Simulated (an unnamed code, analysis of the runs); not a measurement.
# Conductance against length: (CH2)3 chain with nitrile ends, between Au (111) faces with adatoms, and longer members, part 3 of 5

Wanted: G and thermopower along the series, and a fit against length.

unnamed code; DFT PBE, plane waves, PAW; relaxation of a junction, electrodes held but for their tips (the session's first sound run).

So far, conductance (G₀): step 3 (transmission between the leads, 60 atoms, molecule alkane …) 0.00136.

### Step 5. Relaxing the junction, 66 atoms, molecule alkane C5, nitrile ends, units 5

This step: DFT PBE, plane waves, PAW; relaxation of a junction, electrodes held but for their tips (unnamed code).

System of this step: (CH2)5 chain with nitrile ends, between Au (111) faces with adatoms. The cell holds 66 atoms: 47 Au, 2 N, 7 C and 10 H. Cell: a = 8.825 Å, b = 8.825 Å, c = 27.097 Å, α = 90.0°, β = 90.0°, γ = 60.0°. Electrodes: Au (111) 3x3 face with an adatom; the apex atoms were set 13.023 Å apart; the free molecule is N#CCCCCCC#N. Regions: lower lead, 28 atoms (28 Au); bridge, 19 atoms (2 N, 7 C and 10 H); upper lead, 19 atoms (19 Au). The structure is stacked along c, and the current runs across the ab planes.

The bridge and the electrodes' tips relax, while 45 atoms stay at the lead's spacing, so that the ends still repeat as a lead.

Contents of input.yaml:

```yaml
crystal:
  lattice:
    - [8.8246926292, 0.0, 0.0]
    - [4.4123463146, 7.6424079975, 0.0]
    - [0.0, 0.0, 27.0973968868]
  atoms:
    - { symbol: Au, position: [0.833333333, 0.833333333, 0.0] }
    - { symbol: Au, position: [0.833333333, 0.166666667, 0.0] }
    - { symbol: Au, position: [0.833333333, 0.5, 0.0] }
    - { symbol: Au, position: [0.166666667, 0.833333333, 0.0] }
    - { symbol: Au, position: [0.166666667, 0.166666667, 0.0] }
    - { symbol: Au, position: [0.166666667, 0.5, 0.0] }
    - { symbol: Au, position: [0.5, 0.833333333, 0.0] }
    - { symbol: Au, position: [0.5, 0.166666667, 0.0] }
    - { symbol: Au, position: [0.5, 0.5, 0.0] }
    - { symbol: Au, position: [0.944444444, 0.944444444, 0.088634976] }
    - { symbol: Au, position: [0.944444444, 0.277777778, 0.088634976] }
    - { symbol: Au, position: [0.944444444, 0.611111111, 0.088634976] }
    - { symbol: Au, position: [0.277777778, 0.944444444, 0.088634976] }
    - { symbol: Au, position: [0.277777778, 0.277777778, 0.088634976] }
    - { symbol: Au, position: [0.277777778, 0.611111111, 0.088634976] }
    - { symbol: Au, position: [0.611111111, 0.944444444, 0.088634976] }
    - { symbol: Au, position: [0.611111111, 0.277777778, 0.088634976] }
    - { symbol: Au, position: [0.611111111, 0.611111111, 0.088634976] }
    - { symbol: Au, position: [0.055555556, 0.055555556, 0.177269952] }
    - { symbol: Au, position: [0.055555556, 0.388888889, 0.177269952] }
    - { symbol: Au, position: [0.055555556, 0.722222222, 0.177269952] }
    - { symbol: Au, position: [0.388888889, 0.055555556, 0.177269952] }
    - { symbol: Au, position: [0.388888889, 0.388888889, 0.177269952] }
    - { symbol: Au, position: [0.388888889, 0.722222222, 0.177269952] }
    - { symbol: Au, position: [0.722222222, 0.055555556, 0.177269952] }
    - { symbol: Au, position: [0.722222222, 0.388888889, 0.177269952] }
    - { symbol: Au, position: [0.722222222, 0.722222222, 0.177269952] }
    - { symbol: Au, position: [0.5, 0.5, 0.259700479] }
    - { symbol: "N", position: [0.642769179, 0.500000471, 0.326926847] }
    - { symbol: C, position: [0.717550208, 0.500000717, 0.362139328] }
    - { symbol: C, position: [0.812310367, 0.50000093, 0.406702154] }
    - { symbol: C, position: [0.714886647, 0.50000058, 0.453359437] }
    - { symbol: C, position: [0.812659369, 0.499999949, 0.500000007] }
    - { symbol: C, position: [0.714886756, 0.500000328, 0.546640576] }
    - { symbol: C, position: [0.812310593, 0.500000467, 0.59329785] }
    - { symbol: C, position: [0.717550333, 0.500000468, 0.637860672] }
    - { symbol: "N", position: [0.642769261, 0.500000307, 0.673073153] }
    - { symbol: H, position: [0.828427678, 0.615363203, 0.406449019] }
    - { symbol: H, position: [0.94379019, 0.384639011, 0.406448965] }
    - { symbol: H, position: [0.698215041, 0.384791994, 0.453446105] }
    - { symbol: H, position: [0.58300654, 0.615209278, 0.453446286] }
    - { symbol: H, position: [0.828681485, 0.615497929, 0.500000055] }
    - { symbol: H, position: [0.944178989, 0.384501225, 0.499999975] }
    - { symbol: H, position: [0.698215055, 0.384791799, 0.546553844] }
    - { symbol: H, position: [0.583006698, 0.615209132, 0.546553788] }
    - { symbol: H, position: [0.828428067, 0.615362619, 0.593550974] }
    - { symbol: H, position: [0.943790357, 0.384638489, 0.593551038] }
    - { symbol: Au, position: [0.5, 0.5, 0.740299521] }
    - { symbol: Au, position: [0.277777778, 0.277777778, 0.822730048] }
    - { symbol: Au, position: [0.277777778, 0.611111111, 0.822730048] }
    - { symbol: Au, position: [0.277777778, 0.944444444, 0.822730048] }
    - { symbol: Au, position: [0.611111111, 0.277777778, 0.822730048] }
    - { symbol: Au, position: [0.611111111, 0.611111111, 0.822730048] }
    - { symbol: Au, position: [0.611111111, 0.944444444, 0.822730048] }
    - { symbol: Au, position: [0.944444444, 0.277777778, 0.822730048] }
    - { symbol: Au, position: [0.944444444, 0.611111111, 0.822730048] }
    - { symbol: Au, position: [0.944444444, 0.944444444, 0.822730048] }
    - { symbol: Au, position: [0.388888889, 0.388888889, 0.911365024] }
    - { symbol: Au, position: [0.388888889, 0.722222222, 0.911365024] }
    - { symbol: Au, position: [0.388888889, 0.055555556, 0.911365024] }
    - { symbol: Au, position: [0.722222222, 0.388888889, 0.911365024] }
    - { symbol: Au, position: [0.722222222, 0.722222222, 0.911365024] }
    - { symbol: Au, position: [0.722222222, 0.055555556, 0.911365024] }
    - { symbol: Au, position: [0.055555556, 0.388888889, 0.911365024] }
    - { symbol: Au, position: [0.055555556, 0.722222222, 0.911365024] }
    - { symbol: Au, position: [0.055555556, 0.055555556, 0.911365024] }
kpoints:
  mp_grid: { grid: [2, 2, 1] }
scf:
  occupations: { method: fermi_dirac, width: 0.1 }
hamiltonian:
  xc: pbe
relax:
  constraints:
    - { sites: [0, 1, 2, 3, 4, 5, 6, 7, 8, 9, 10, 11, 12, 13, 14, 15, 16, 17, 18, 19, 20, 21, 22, 23, 24, 25, 26, 48, 49, 50, 51, 52, 53, 54, 55, 56, 57, 58, 59, 60, 61, 62, 63, 64, 65] }
  f_tol: 0.05
  max_steps: 35
```

Run with:

```bash
$ dft run input.yaml --threads 16 --pin off --max-ram 61440MiB --backend cuda --events-out ev --progress --plain --runs-dir out --max-vram 78GiB
```

Numbers of over 12 decimals in the logs are rounded to 6 here.

What it wrote:

```text
[...]
SCF 1 converged in 8 iterations: F = -620693.724455 eV  dr2 = 1.35e-5
[...]
SCF 2 converged in 7 iterations: F = -620693.835199 eV  dr2 = 8.07e-6
[...]
SCF 3 converged in 6 iterations: F = -620693.914338 eV  dr2 = 1.14e-5
[...]
SCF 4 converged in 6 iterations: F = -620693.976248 eV  dr2 = 1.52e-5
[...]
SCF 5 converged in 7 iterations: F = -620693.993763 eV  dr2 = 8.27e-7
[...]
- { symbol: H, position: [0.898036, 0.384434, 0.499625] }
    - { symbol: H, position: [0.649882, 0.383007, 0.545366] }
    - { symbol: H, position: [0.534842, 0.613311, 0.546133] }
    - { symbol: H, position: [0.774236, 0.611605, 0.597974] }
    - { symbol: H, position: [0.890034, 0.380226, 0.597171] }
[...]
- { symbol: Au, position: [0.722222222, 0.055556, 0.911365024] }
    - { symbol: Au, position: [0.055556, 0.388889, 0.911365024] }
    - { symbol: Au, position: [0.055556, 0.722222, 0.911365024] }
    - { symbol: Au, position: [0.055556, 0.055556, 0.911365024] }
[key lines of the parts left out:]
SCF converged after 7 iterations
```

The job ended after 8.5 s (1 × NVIDIA GB200 with 16 threads of Arm Neoverse V2, shared host; peak memory 1.6 GiB; 24 s of CPU time).

The steps of the relaxation:

```
step  energy less that of the first step (eV)  largest force component (eV/Å)
   1                                   0.0000                          0.4910
   2                                  -0.1107                          0.5942
   3                                  -0.1899                          0.3414
   4                                  -0.2518                          0.1495
   5                                  -0.2693                          0.0932
   6                                  -0.2751                          0.0690
   7                                  -0.2764                          0.0428
```

The atoms that moved most (Å):

```
atom      dx      dy      dz  length
 N37  -0.666  -0.052  -0.104   0.676
 N29  -0.666   0.052   0.104   0.676
 C36  -0.561  -0.044  -0.026   0.564
 C30  -0.561   0.044   0.026   0.564
 H39  -0.495   0.029  -0.120   0.510
 H46  -0.495  -0.029   0.120   0.510
 H47  -0.494  -0.034   0.098   0.505
 H38  -0.494   0.034  -0.098   0.505
```

The largest force component on a free atom ends at 0.043 eV/Å, under the limit of 0.05. The apex atoms end 13.16 Å apart, and their nearest bridge atoms lie at 2.10 Å (Au–N) and 2.10 Å (Au–N).

### Step 6. Transmission between the leads, 66 atoms, molecule alkane C5, nitrile ends, units 5

This step: DFT PBE, plane waves, PAW; transmission of a junction between electrodes (unnamed code).

The transmission is computed for this geometry in the same way.

Contents of input.yaml:

```yaml
crystal:
  lattice:
    - [8.8246926292, 0.0, 0.0]
    - [4.4123463146, 7.6424079975, 0.0]
    - [0.0, 0.0, 27.0973968868]
  atoms:
    - { symbol: Au, position: [0.8333333335, 0.833333333, 0.0] }
    - { symbol: Au, position: [0.833333333, 0.166666667, 0.0] }
    - { symbol: Au, position: [0.833333333, 0.5, 0.0] }
    - { symbol: Au, position: [0.166666667, 0.833333333, 0.0] }
    - { symbol: Au, position: [0.1666666665, 0.166666667, 0.0] }
    - { symbol: Au, position: [0.166666667, 0.5, 0.0] }
    - { symbol: Au, position: [0.5, 0.833333333, 0.0] }
    - { symbol: Au, position: [0.5, 0.166666667, 0.0] }
    - { symbol: Au, position: [0.5, 0.5, 0.0] }
    - { symbol: Au, position: [0.9444444445, 0.944444444, 0.088634976] }
    - { symbol: Au, position: [0.944444444, 0.277777778, 0.088634976] }
    - { symbol: Au, position: [0.9444444445, 0.611111111, 0.088634976] }
    - { symbol: Au, position: [0.277777778, 0.944444444, 0.088634976] }
    - { symbol: Au, position: [0.277777778, 0.277777778, 0.088634976] }
    - { symbol: Au, position: [0.277777778, 0.611111111, 0.088634976] }
    - { symbol: Au, position: [0.6111111115, 0.944444444, 0.088634976] }
    - { symbol: Au, position: [0.611111111, 0.277777778, 0.088634976] }
    - { symbol: Au, position: [0.611111111, 0.611111111, 0.088634976] }
    - { symbol: Au, position: [0.0555555555, 0.055555556, 0.177269952] }
    - { symbol: Au, position: [0.0555555555, 0.388888889, 0.177269952] }
    - { symbol: Au, position: [0.055555556, 0.722222222, 0.177269952] }
    - { symbol: Au, position: [0.3888888885, 0.055555556, 0.177269952] }
    - { symbol: Au, position: [0.388888889, 0.388888889, 0.177269952] }
    - { symbol: Au, position: [0.388888889, 0.722222222, 0.177269952] }
    - { symbol: Au, position: [0.722222222, 0.055555556, 0.177269952] }
    - { symbol: Au, position: [0.722222222, 0.388888889, 0.177269952] }
    - { symbol: Au, position: [0.722222222, 0.722222222, 0.177269952] }
    - { symbol: Au, position: [0.4937991099, 0.4966943966, 0.2571651111] }
    - { symbol: "N", position: [0.5639341025, 0.5068077404, 0.3307487807] }
    - { symbol: C, position: [0.6510313122, 0.5057966113, 0.3630838957] }
    - { symbol: C, position: [0.7541122419, 0.5040176547, 0.405082139] }
    - { symbol: C, position: [0.6652882715, 0.5019094041, 0.4538104376] }
    - { symbol: C, position: [0.7655399091, 0.5, 0.5] }
    - { symbol: C, position: [0.6671976756, 0.4980905959, 0.5461895624] }
    - { symbol: C, position: [0.7581298966, 0.4959823453, 0.594917861] }
    - { symbol: C, position: [0.6568279235, 0.4942033887, 0.6369161043] }
    - { symbol: "N", position: [0.5707418429, 0.4931922596, 0.6692512193] }
    - { symbol: H, position: [0.7702600573, 0.6197744011, 0.402828972] }
    - { symbol: H, position: [0.8858412882, 0.3883947792, 0.4020262297] }
    - { symbol: H, position: [0.6481530459, 0.3866893573, 0.4538666173] }
    - { symbol: H, position: [0.53288897, 0.6169925391, 0.4546342965] }
    - { symbol: H, position: [0.7824695126, 0.6155664741, 0.5003753865] }
    - { symbol: H, position: [0.8980359867, 0.3844335259, 0.4996246135] }
    - { symbol: H, position: [0.649881509, 0.3830074609, 0.5453657035] }
    - { symbol: H, position: [0.5348424032, 0.6133106427, 0.5461333827] }
    - { symbol: H, position: [0.7742360675, 0.6116052208, 0.5979737703] }
    - { symbol: H, position: [0.8900344584, 0.3802255989, 0.597171028] }
    - { symbol: Au, position: [0.4904935065, 0.5033056034, 0.7428348889] }
    - { symbol: Au, position: [0.277777778, 0.277777778, 0.822730048] }
    - { symbol: Au, position: [0.277777778, 0.611111111, 0.822730048] }
    - { symbol: Au, position: [0.277777778, 0.944444444, 0.822730048] }
    - { symbol: Au, position: [0.611111111, 0.277777778, 0.822730048] }
    - { symbol: Au, position: [0.611111111, 0.611111111, 0.822730048] }
    - { symbol: Au, position: [0.6111111115, 0.944444444, 0.822730048] }
    - { symbol: Au, position: [0.944444444, 0.277777778, 0.822730048] }
    - { symbol: Au, position: [0.9444444445, 0.611111111, 0.822730048] }
    - { symbol: Au, position: [0.9444444445, 0.944444444, 0.822730048] }
    - { symbol: Au, position: [0.388888889, 0.388888889, 0.911365024] }
    - { symbol: Au, position: [0.388888889, 0.722222222, 0.911365024] }
    - { symbol: Au, position: [0.3888888885, 0.055555556, 0.911365024] }
    - { symbol: Au, position: [0.722222222, 0.388888889, 0.911365024] }
    - { symbol: Au, position: [0.722222222, 0.722222222, 0.911365024] }
    - { symbol: Au, position: [0.722222222, 0.055555556, 0.911365024] }
    - { symbol: Au, position: [0.0555555555, 0.388888889, 0.911365024] }
    - { symbol: Au, position: [0.055555556, 0.722222222, 0.911365024] }
    - { symbol: Au, position: [0.0555555555, 0.055555556, 0.911365024] }
kpoints:
  mp_grid: { grid: [4, 4, 1] }
scf:
  occupations: { method: fermi_dirac, width: 0.1 }
hamiltonian:
  xc: pbe
output:
  transmission: { leads: [[57, 8]], e_range: [-0.7, 0.7], de: 0.035, kmesh: [4, 4] }
  dos: { projected: true, e_range: [-5, 4] }
  write_potential: true
  write_density: true
  volumetric_format: npy
```

What it wrote:

```text
[...]
Crystal: 66 atoms, lattice volume = 1827.500 Å³
Basis set: ecut = 420 eV, 35785 PW (Γ)
Bands: 565, of which v1, the nominal top of the filled ones, is band 471 counted from 1 (470 counted from 0)
Symmetry: 2 space group operations
[...]
k-points: 7 of 16 (time reversal used)
[...]
transmission: 360 of 400 steps passed
[...]
SCF converged after 9 iterations
[...]
--- Transmission ---
  basis      : 595 plane waves across, 40 finite elements along
  points     : 10, standing for a mesh of 4 x 4
  on the GPU : 10 of these points
[...]
filled         : 46.7 meV under the level at which it is neutral
    channels       : 7.687500e0 a spin
[...]
junction   : crystal 0 to crystal 0, 0.50 to 25.20 Å
    transmission   : 3.581783e-5 a spin
[...]
resistance     : 2.3363e2 Ω µm² beyond half of each lead's own
```

Elapsed: 3.6 min, on 1 × NVIDIA GB200 with 16 threads; peak memory 15 GiB.

The conductance is 3.7e-5 G₀. The conductance is 0.027 times that of the last run that gave one. The lead's Hamiltonian steps by 42.5 meV, which the program calls too much for a lead. The largest term of the program's error estimate is 940 %, from band edges of the leads and from resonances.

### Step 7. Landauer integrals, 66 atoms

This step: Landauer integrals over the computed T(E), interpolated linearly between its energies (analysis of the runs above).

T(E) held rigid; rough near sharp steps of T(E). The conductance at 300 K by shift of the leads' level:

```
shift of the leads' level (eV)  conductance at 300 K (G₀)
                        -0.350                     1.7e-5
                        -0.300                     1.8e-5
                        -0.250                     2.1e-5
                        -0.200                     2.5e-5
                        -0.150                     2.8e-5
                        -0.100                     3.1e-5
                        -0.050                     3.4e-5
                         0.000                     3.6e-5
                         0.050                     4.1e-5
                         0.100                     4.8e-5
                         0.150                     5.5e-5
                         0.200                     6.4e-5
                         0.250                     7.3e-5
                         0.300                     7.9e-5
                         0.350                     8.6e-5
```

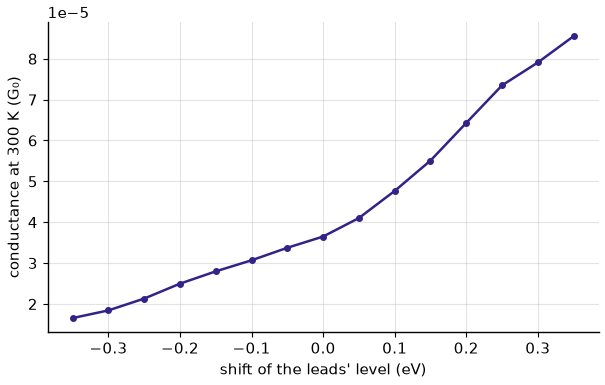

Conductance at 300 K against shift of the leads' level.

The thermopower is -14.2 μV/K. The Lorenz ratio is 1.05, where the Wiedemann-Franz law gives 1. These values rest on a semilocal level alignment and on the mesh across the current. Moving the level by up to 0.1 eV either way gives -22 to -12 μV/K.

(Continued in part 4 of 5.)

[Logs are printed without paths, hosts, clocks, repeated set-up lines and the standing remarks that a program may print on its own settings, such as how far it seeks lower states.]

[Hosts, paths, dates, database ids (printed as entryN), source tags and the programs' standing remarks are cut or masked in the printed files.]
